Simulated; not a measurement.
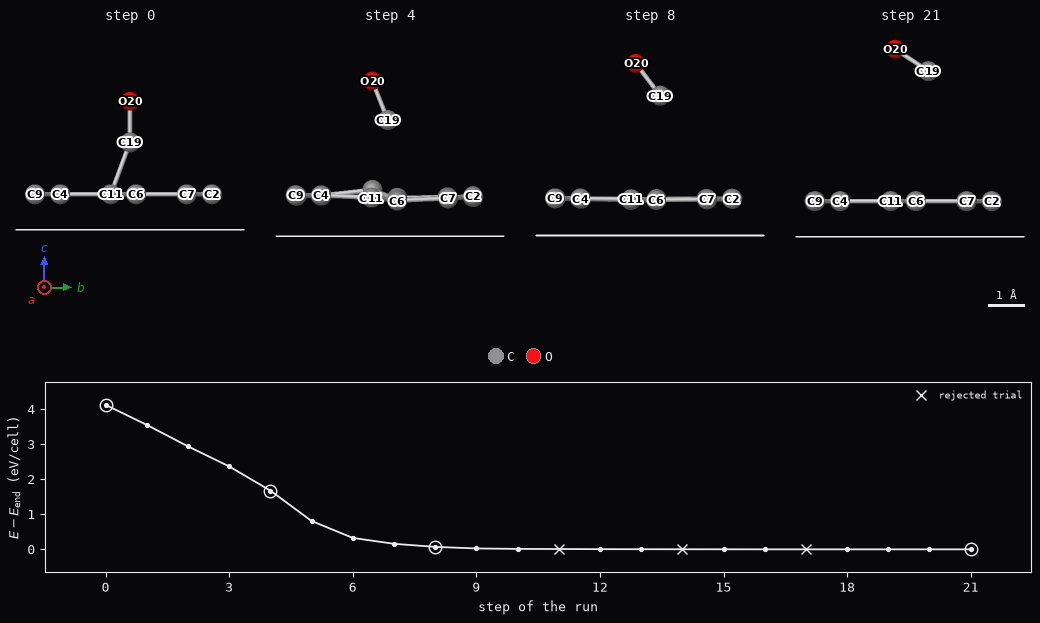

Frames of a relaxation of a slab of composition C19O, marked on the history of the run. Style: ball-and-stick. Shown: the cell of the calculation, outlined in the plane, without the vacuum (origin shifted), along the a axis.

It is CO on graphene monolayer, set down by a guess. The run was meant to prepare an end point of a later path (molecule hop) calculation, from a guessed geometry; whether the relaxed structure still is that end point isn't judged here.

Level of theory: DFT PBE, scalar-relativistic, plane waves, PAW. Set-up: plane-wave cutoff 420 eV; k-point mesh 2 × 2 × 1; occupations gaussian; smearing width 0.05 eV; no spin polarisation; atoms relaxed in a fixed cell; force threshold 0.03 eV/Å; at most 60 steps.

> What happens along the run?

A C atom moves most relative to the structure's centre: 2.07 Å at 15° to the normal (+c side). Largest moves by element: C 2.07 Å, O 1.53 Å. The lattice vectors keep their values. Some distances before and after: C–C 1.559 → 3.814 Å, C–C 1.864 → 3.863 Å, C–C 1.976 → 3.898 Å, C–O 1.160 → 1.136 Å. Near contacts open: C–C (1.56 → 3.81 Å). Over 18 accepted moves (21 points after the start) the energy falls by 4.123 eV per cell of the calculation. Largest force component: 3 eV/Å at the start, 0.025 eV/Å at the end. The line search rejected the trial steps at points 11, 14, 17 of the run, counted from 0. The forces were under the threshold at step 18 (counted from 0), but the run went on from there. The run took 2.8 min on 1 thread of Arm Neoverse V1 (shared host), peak memory 0.67 GiB. From step 0 to 4: the O atom moves most (0.76 Å), energy −2.446 eV per cell of the calculation. From step 4 to 8: a C atom moves most (0.77 Å), energy −1.607 eV per cell of the calculation. From step 8 to 21: a C atom moves most (0.73 Å), energy −70.3 meV per cell of the calculation.

Limits of the set-up: the periodic images lie only 7.4 Å apart, so the values are limited by the cell's size.
